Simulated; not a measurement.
In16As15N

In16As15N, 64 atoms, a = 12.02 Å, b = 12.02 Å, c = 12.02 Å, α = 90.00°, β = 90.00°, γ = 90.00°.

Space group I-43m; a generated structure, not necessarily the stable one.

Level of theory: DFT PBEsol, scalar-relativistic, plane waves, PAW.

**Predict the valence pseudo-density and electron localisation function between the atoms.**

In–N (2.23 Å): ρ is about 0.51 e/Å³ halfway; the ELF peaks at about 0.85 in the valence shell of N, 0.7 Å from its nucleus, and is about 0.25 at the midpoint (no shared electron pair shows on this line).
In–As (2.64 Å): ρ is about 0.4 e/Å³ halfway; the ELF peaks at about 0.75 between the atoms.
In–As (2.66 Å): ρ is about 0.39 e/Å³ halfway; the ELF peaks at about 0.75 between the atoms.

**Does the calculation give a band gap?**

It has no gap at the Fermi level in this calculation.

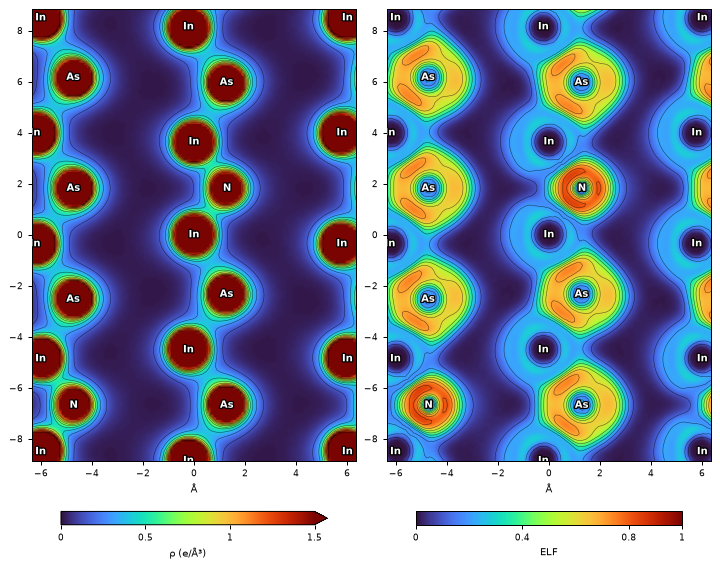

Computed valence pseudo-density and electron localisation function on the (110) plane of the conventional cell, in this order. 

Run time: the run behind this (32 atoms in its input) needed 66 s of wall time on 8 threads of Arm Neoverse V1, with a peak memory of 6.1 GiB. The host was shared, so the time is rough. The program was a development build.
